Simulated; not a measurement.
**Single-point calculation, with input and output: Y**

- system: Y (1 atom in the cell)
- method: DFT, BLYP, plane waves (420 eV) with PAW, scalar-relativistic, no spin polarisation

It belongs to a series of runs on one base structure; here: volume × 0.88. Figures and captions count atoms from 1; the log counts them from 0 in places.

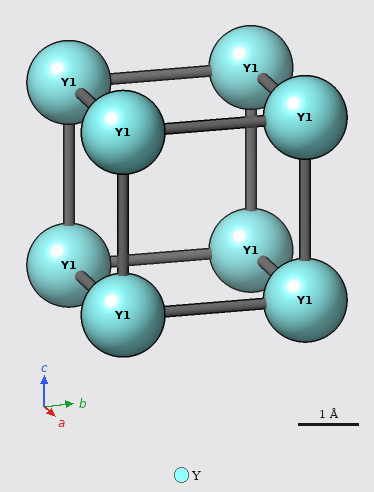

**Figure 1.** The structure as given in the input (ball-and-stick view of the cell of the calculation, seen slightly off an axis; atoms are numbered from 1 in the order of the input).

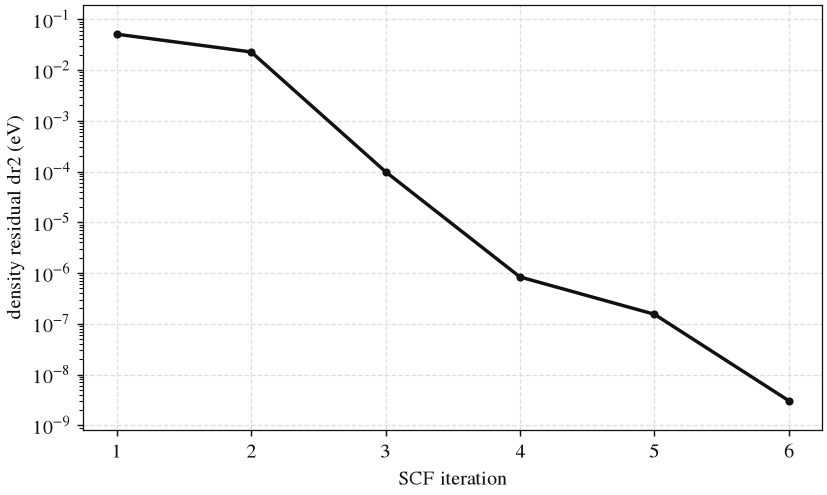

**Figure 2.** Convergence of the self-consistent field: density residual dr2 against the SCF iteration. The residual falls at every step.

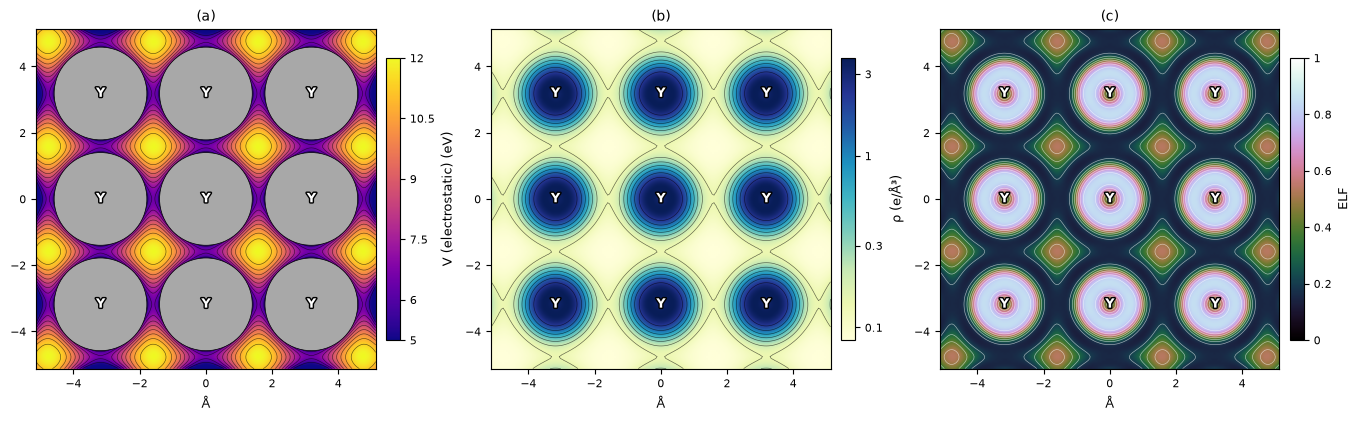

**Figure 3.** (a) electrostatic potential (local pseudopotential plus Hartree) felt by an electron; (b) valence charge density (pseudo); (c) ELF on the (100) plane of the conventional cell. Grey discs, where drawn, cover atomic cores. The section cuts through Y sites. Y–Y (3.18 Å): ρ is about 0.14 e/Å³ halfway; the ELF is about 0.15 at the midpoint; no localised pair between them. Away from the nuclei the density in this plane falls to 0.08 e/Å³ at its lowest. The strong features right at Y lie inside the PAW spheres (semicore, d or f shells) and say nothing about bonding. Outside the cores the potential energy rises away from the atoms and is highest about 2.2 Å from the nearest atoms; outside the discs it spans about 6 eV, and its zero is arbitrary. The fields are those of the smooth PAW valence density.

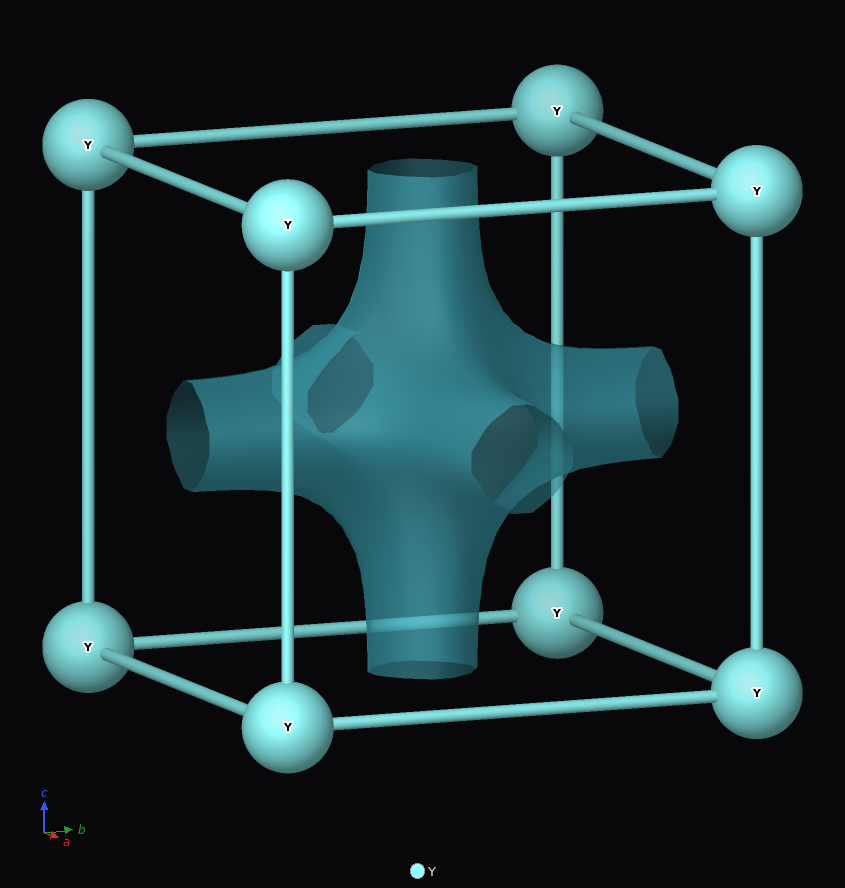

**Figure 4.** Isosurface of the electron localisation function at 0.45 (cyan), seen slightly off an axis. Only the valence region is drawn (cores and ρ < 0.01 e/Å³ removed). Sticks mark near contacts. The outline is the cell set on symmetry axes. Profiles from the grid: Y–Y (3.18 Å): the ELF is about 0.15 at the midpoint (no localised pair between them).

The input that produced these results follows, with the program's output.

## The input
```yaml
crystal:
  lattice:
    - [3.1838596744, 0.0, 0.0]
    - [0.0, 3.1838596744, 0.0]
    - [0.0, 0.0, 3.1838596744]
  atoms:
    - { symbol: "Y", position: [0.0, 0.0, 0.0] }
hamiltonian:
  xc: blyp
  pseudopotentials:
    kind: paw
    paw:
      "Y": "pseudopotentials/Y.paw"
basis:
  ecutwfc: 420
  fft_grid_basis: typed
kpoints:
  mp_grid: { grid: [11, 11, 11], shift: [0, 0, 0] }
magnetization:
  spin_polarized: false
scf:
  occupations: { method: fermi_dirac, width: 0.1 }
  lower_state_search: "off"
output:
  stress: true
  write_density: true
  write_potential: true
  elf: true
  volumetric_format: npy
```

Command:
```bash
dft run input.yaml --threads 2 --pin off --max-ram 5120MiB --backend cpu --events-out ev --progress --plain --runs-dir out
```

## Log
```
Engine: dft, aarch64-unknown-linux-gnu
Pseudopotentials: kind: paw
Pseudopotential: Y, paw, valence charge 11, recommended cutoff 420 eV (normal), [file]
Functional definition: BLYP
  parameter beta = 0.0042
  parameter a = 0.04918
  parameter b = 0.132
  parameter c = 0.2533
  parameter d = 0.349
  exchange = b88_x(beta = beta)
  correlation = lyp_c(a = a, b = b, c = c, d = d)
Crystal: 1 atoms, lattice volume = 32.275 Å³
Basis set: ecut = 420 eV, 619 PW (Γ), exchange–correlation on 48×48×48 points (8 copies of the dense FFT grid, shifted against one another)
Bands: 10, of which v1, the nominal top of the filled ones, is band 6 counted from 1 (5 counted from 0)
Symmetry: 48 space group operations
Space group: Pm-3m (ITA 221), of the structure as read, at distance tolerance 3.2e-5 Å
k-points: 56 of 1331
Non-local potential: Y, projectors of the file, l = 0: 3, l = 1: 2, l = 2: 2, l = 3: 1
PAW form: soft (Blöchl's): semilocal exchange-correlation on the pseudo side does not see the compensation charge
PAW frozen core: Y, regenerated for the run's functional, and the local potential with it (the file was generated under x = pbe(κ = 0.804, μ = 0.2195149727645171), c = pbe(β = 0.06672455060314922))
PAW one-centre angular grid: Y, 590 points (default); XC on 64 Gauss nodes
Initial density: superposition of atomic densities (neutral atoms: chi_scale 0, normalization atom), corrected by the library's trained network
Initial wavefunctions: pseudopotential atomic-orbital guess
Functional: x = b88, c = lyp
SCF iter   1: F=—  HF=-3860.474749 eV  |F-HF|=—  |Δ(HF+E_count)|=         —  Δρ=9.45e-3  dr2=5.08e-2  ethr=1.77e-3  ⟨swp⟩=5.1  Hψ=3266  notcnv=0
preconditioner: auto → none  [metal: Δε(μ)=0.015 eV  Ē_g=3.997 eV  σ=0.100 eV  W_gap=0.04  n_scr=6 (ndim 8)  ℏωp=11.3 eV  f_vac=0.000  D(μ)=2.38/eV (n_scr^D=26)  sad-step TF]
SCF iter   2: F=—  HF=-3860.467165 eV  |F-HF|=—  |Δ(HF+E_count)|=   7.58e-3  Δρ=6.14e-3  dr2=2.27e-2  ethr=4.61e-4  ⟨swp⟩=1.0  Hψ=1008  notcnv=0
SCF iter   3: F=—  HF=-3860.462218 eV  |F-HF|=—  |Δ(HF+E_count)|=   4.95e-3  Δρ=6.09e-4  dr2=9.91e-5  ethr=2.06e-4  ⟨swp⟩=2.3  Hψ=836  notcnv=0
SCF iter   4: F=—  HF=-3860.462286 eV  |F-HF|=—  |Δ(HF+E_count)|=   6.86e-5  Δρ=7.16e-5  dr2=8.36e-7  ethr=9.01e-7  ⟨swp⟩=2.8  Hψ=831  notcnv=0
SCF iter   5: F=—  HF=-3860.462287 eV  |F-HF|=—  |Δ(HF+E_count)|=   7.44e-7  Δρ=2.20e-5  dr2=1.54e-7  ethr=7.60e-9  ⟨swp⟩=2.0  Hψ=904  notcnv=0
SCF iter   6: F=-3860.462287 eV  HF=-3860.462287 eV  |F-HF|=5.36e-10  |Δ(HF+E_count)|=   3.56e-8  Δρ=3.73e-6  dr2=3.05e-9  ethr=9.09e-10  ⟨swp⟩=8.3  Hψ=3369  notcnv=0
SCF 1 converged in 6 iterations: F = -3860.462287 eV  dr2 = 3.05e-9
  greatest PAW one-centre occupation: 0.993 electrons in one spin orbital (limit 2), on the Y atom at site 0 (counted from 0), in its partial waves of l = 0
SCF converged after 6 iterations
Free energy (F): -3860.462287 eV
Harris-Foulkes:  -3860.462287 eV  (|F-HF|=5.36e-10)
Internal energy: -3860.386652 eV  (E = F + TS)
E sigma→0 (E₀):  -3860.424469 eV
Entropy (-TS):   -0.075635 eV (-75.635 meV/atom)
Fermi energy:    10.006830 eV
--- Per-component energies (eV) ---
  E_band       = -115.974430
  E_kinetic    = 307.334304
  E_local      = -637.123133  (includes V_loc(G=0)·N_el)
  E_nonlocal   = 51.403326
  E_hartree    = 206.069186
  E_xc         = -170.916179
  E_vxc        = -195.735944  (∫ρ·V_xc dr)
  E_paw        = -2840.880715  (= ΣΔE_a)
  E_vpaw       = -53.992402  (= ΣTr[D̂ρ^β])
  E_aug_tail   = 0.000003  (compensation charges beyond the density's cutoff)
  E_ewald      = -776.351021
  E_core_change = 0.077577  (= ΣΔE_core)
  E_smearing   = -0.075635  (= −TS)
  E_closure    = 0.000000  (closes the sum)
  Σ components = -3860.462287   (vs F -3860.462287, Δ=0.00e0)
--- Stress (GPa, compression-positive) ---
        3.740036       0.000000       0.000000
        0.000000       3.740036       0.000000
        0.000000       0.000000       3.740036
  P = ⅓ Tr σ = 3.7400 GPa (37.400 kbar)
--- Band table (eV; the first three rows and the last of 56) ---
  k-point 0: bands = ["-32.8856", "-12.4655", "-12.4655", "-12.4655", "5.5766", "9.2670", "9.2670", "15.4958", "15.4958", "15.4958"]
  k-point 1: bands = ["-32.8785", "-12.5400", "-12.4592", "-12.4592", "5.7489", "9.3186", "9.4292", "15.1644", "15.1644", "15.5173"]
  k-point 2: bands = ["-32.8595", "-12.7351", "-12.4423", "-12.4423", "6.2214", "9.4623", "9.8634", "14.4469", "14.4469", "15.5757"]
  k-point 55: bands = ["-32.6287", "-13.0902", "-13.0877", "-13.0877", "9.2735", "9.3980", "9.3980", "16.1124", "16.5907", "16.5907"]
```

## Results in brief

- outcome: converged
- space group (tolerance 0.01 Å): Pm-3m (221)
- electrons treated: 11
- free energy: −3860.4623 eV
- Fermi energy: 10.007 eV
- pressure: 3.74 GPa
- hardware: 2 threads of Arm Neoverse V1, 24 GiB of memory available, shared host
- wall time: 0.94 s (CPU time 1.7 s)
- peak memory: 0.28 GiB
